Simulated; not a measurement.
System: MgZn₃O₄, space group P-43m (No. 215) (cell built by us, not taken from a database).

Structure:
```
CELL_PARAMETERS angstrom
4.61354 0.00000 0.00000
0.00000 4.61354 0.00000
0.00000 0.00000 4.61354
ATOMIC_POSITIONS crystal
Mg 0.50000 0.50000 0.50000
Zn 0.50000 0.00000 0.00000
Zn 0.00000 0.00000 0.50000
Zn 0.00000 0.50000 0.00000
O 0.25166 0.74834 0.25166
O 0.25166 0.25166 0.74834
O 0.74834 0.74834 0.74834
O 0.74834 0.25166 0.25166
```

Computed with an electronic-structure code: proper piezoelectric stress tensor of an insulator from Berry phases at small strains, Voigt columns xx yy zz yz xz xy, Cartesian axes of the cell vectors; plane waves with PAW datasets, Γ-centred k mesh. Level: PBE, no spin polarisation.

wave cutoff 420 eV; k mesh 6×6×6; occupations fixed; pressure 0 GPa; ions relaxed; strain amplitude 0.002.

Describe the result: the piezoelectric tensor e in Voigt notation.

The largest components, equal in size at 0.682 C/m², are e14, e25 and e36. Three components exceed 1 % of the largest: e14 = 0.682, e25 = 0.682, e36 = 0.682 C/m².

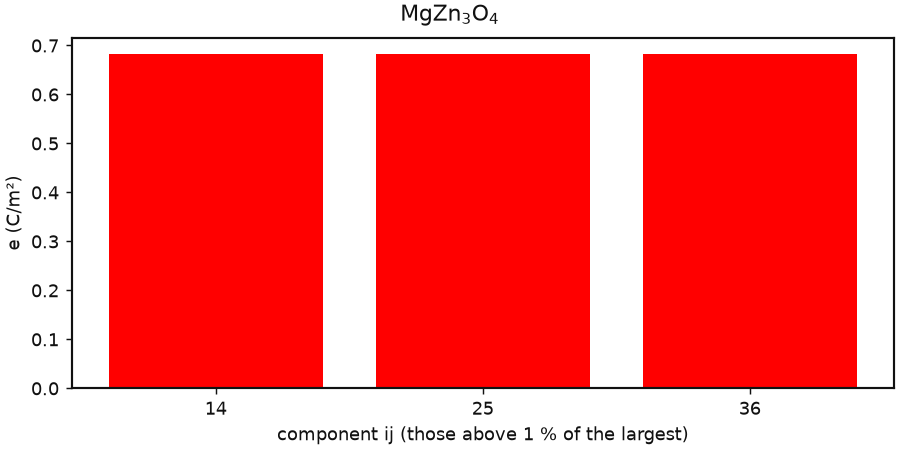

Cost: the PBE elastic-constant run behind this (8 atoms in its input) took 16 min on one thread of Intel Xeon at 2.5 GHz (Skylake/Cascade Lake), with a peak memory of 0.66 GiB. The host was shared, so the time is rough. The program was a development build.
